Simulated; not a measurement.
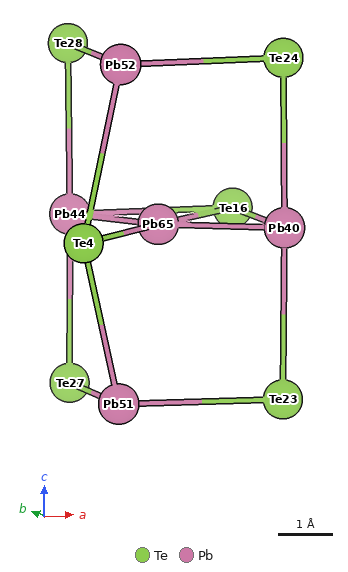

A defect cell of composition Te₃₂Pb₃₃, before the relaxation. Style: ball-and-stick. Shown: the atoms within 4.2 Å of the atom that moves most (axes of the cell of the calculation (origin shifted)), slightly off an axis.

All numbers below come from DFT, PBEsol, PAW, plane waves.

(plane-wave cutoff 420 eV; k-point mesh 1 × 1 × 1; mesh shifted by (0.25, 0.25, 0.25); no spin polarisation; atoms relaxed in a fixed cell; force threshold 0.03 eV/Å; at most 80 steps)

```
Te Pb
1.0
    12.88000    0.00000    0.00000
     0.00000   12.88000    0.00000
     0.00000    0.00000   12.88000
Te Pb
32 33
Cartesian
  3.2583 0.0029 12.8671
  3.1864 0.0277 6.4266
  3.2284 6.4427 0.0261
  2.1393 5.3188 6.4348
  9.6206 0.0120 0.0076
  9.6547 12.8677 6.4154
  9.7016 6.4316 0.0049
  9.6898 6.4385 6.4376
  12.8537 3.2333 12.8768
  0.0061 3.2342 6.4520
  0.0164 9.6627 12.8775
  0.0129 9.6358 6.4579
  6.4412 3.2249 0.0171
  6.4244 3.1874 6.4590
  6.4496 9.6460 12.8362
  6.4296 9.6282 6.4379
  0.0084 0.0222 3.1928
  0.0140 12.8735 9.6761
  0.0022 6.4125 3.2060
  12.8767 6.4459 9.6532
  6.4368 0.0029 3.2138
  6.4520 12.8735 9.6561
  6.4158 6.4342 3.1868
  6.4371 6.4702 9.6502
  3.2361 3.2082 3.2330
  3.2002 3.2223 9.6704
  3.2251 9.6493 3.2388
  3.1955 9.6621 9.6700
  9.6529 3.1966 3.2193
  9.6648 3.2215 9.6652
  9.6491 9.6579 3.2528
  9.6771 9.6636 9.6642
  12.8588 0.0155 12.8531
  0.0139 12.8773 6.4673
  0.0037 6.4227 0.0089
  12.8653 6.4570 6.4435
  6.4280 0.0187 12.8732
  6.3971 0.0071 6.4383
  6.4410 6.4018 0.0053
  6.4474 6.4354 6.4348
  3.2149 3.1904 12.8777
  3.2283 3.2540 6.4356
  3.1884 9.6588 12.8555
  3.2321 9.6485 6.4339
  9.6757 3.2039 0.0324
  9.6828 3.2329 6.4283
  9.6813 9.6379 12.8415
  9.6339 9.6520 6.4069
  3.2027 12.8392 3.2095
  3.2080 12.8057 9.6007
  3.1852 6.4456 3.2168
  3.2141 6.4157 9.6499
  9.6676 0.0272 3.1966
  9.6482 0.0157 9.6315
  9.6272 6.4693 3.2248
  9.6606 6.4430 9.6881
  0.0056 3.2239 3.2098
  12.8615 3.2475 9.7003
  0.0142 9.6443 3.2298
  12.8668 9.6444 9.6537
  6.4591 3.2162 3.2166
  6.4458 3.2317 9.6496
  6.4390 9.6597 3.2061
  6.4416 9.6780 9.6696
  4.3136 7.5581 6.4476
```

What does the optimiser find from here?

The atom that moves furthest is Pb65 (2.31 Å roughly along −c). Largest moves by element: Pb 2.31 Å, Te 1.15 Å. The cell stays as it was. Near-neighbour distances that change, for instance: Te27–Pb51 3.204 → 4.305 Å, Te23–Pb51 3.231 → 4.305 Å, Te23–Pb65 4.039 → 3.003 Å, Pb44–Pb65 2.354 → 3.381 Å. New near contacts form, among them: Te23–Pb65 (4.04 → 3.00 Å), Te27–Pb65 (3.98 → 3.00 Å). Near contacts open, among them: Pb40–Pb65 (2.41 → 3.38 Å), Pb44–Pb65 (2.35 → 3.38 Å), Te16–Pb65 (2.96 → 3.94 Å), Te23–Pb51 (3.23 → 4.31 Å). After 16 geometry steps the energy has fallen by 8.208 eV per cell of the calculation. Largest force component: 8.3 eV/Å at the start, 0.022 eV/Å at the end.

After the run, drawn alike:

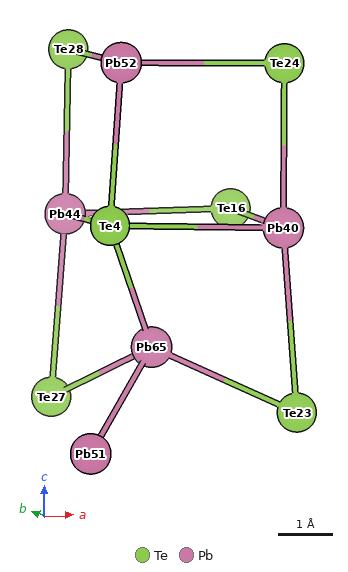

Cost: the PBEsol relaxation behind this (65 atoms in its input) took 17 s of wall time on one NVIDIA GB200 GPU, with 8 threads of Arm Neoverse V2. The command was `dft run in.yaml --threads 8 --pin off --max-ram 118750MiB --runs-dir r --events-out ev --progress --plain --backend cuda --devices 0, --max-vram 170GiB`. The host was shared, so the time is rough. The program was a development build.
